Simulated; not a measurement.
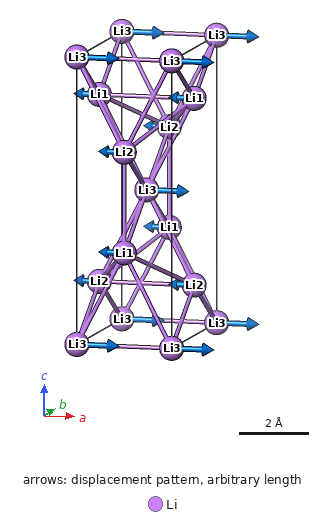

One vibrational mode of crystalline Li (a generated structure) at the zone centre. The blue arrows are the displacements of the atoms (eigenvector over the root of the mass), of arbitrary overall length and sign. A ball-and-stick model of the conventional cell (2 times the calculation's cell), seen slightly off an axis. Lengths and directions refer to the drawn axes.

The calculation used DFT PBE, scalar-relativistic, plane waves, PAW.

Input
```yaml
crystal:
  lattice:
    - [-1.4272468554, 2.530347969, 4.2316975023]
    - [1.4272468554, -2.530347969, 4.2316975023]
    - [1.4272468554, 2.530347969, -4.2316975023]
  atoms:
    - { symbol: Li, position: [0.3249837937, 0.8249837937, 0.5] }
    - { symbol: Li, position: [0.6750162063, 0.1750162063, 0.5] }
    - { symbol: Li, position: [0.0, 0.0, 0.0] }
basis:
  ecutwfc: 420
kpoints:
  mp_grid: { grid: [18, 18, 18] }
hamiltonian:
  xc: pbe
scf:
  occupations: { method: fermi_dirac, width: 0.15 }
output:
  eigenvalues: true
phonons:
  method: dfpt
  eigenvectors: true
```

Command:
```bash
dft run input.yaml --threads 1 --pin off --max-ram 3072MiB --backend cpu --events-out ev --progress --plain --runs-dir out
```

The frequencies depend somewhat on the k-mesh and the smearing.

> Give the symmetry, activity and frequency of this mode.

This is the B₃u mode at 55i cm⁻¹, the lowest optical level, infrared-active by symmetry. The Li (2a) sublattice moves against the Li (4j) sublattice, along a. In this calculation the crystal has no gap, so free carriers would screen its infrared response. The frequency is imaginary, so the structure is unstable against this distortion. Freezing in the drawn pattern lowers the space group from Immm to Imm2 (No. 44).

Time and hardware: the PBE phonon run behind this took 7 min of wall time on one thread of Arm Neoverse N1, with a peak memory of 1.6 GiB. The host was shared, so the time is rough. The program was a development build.
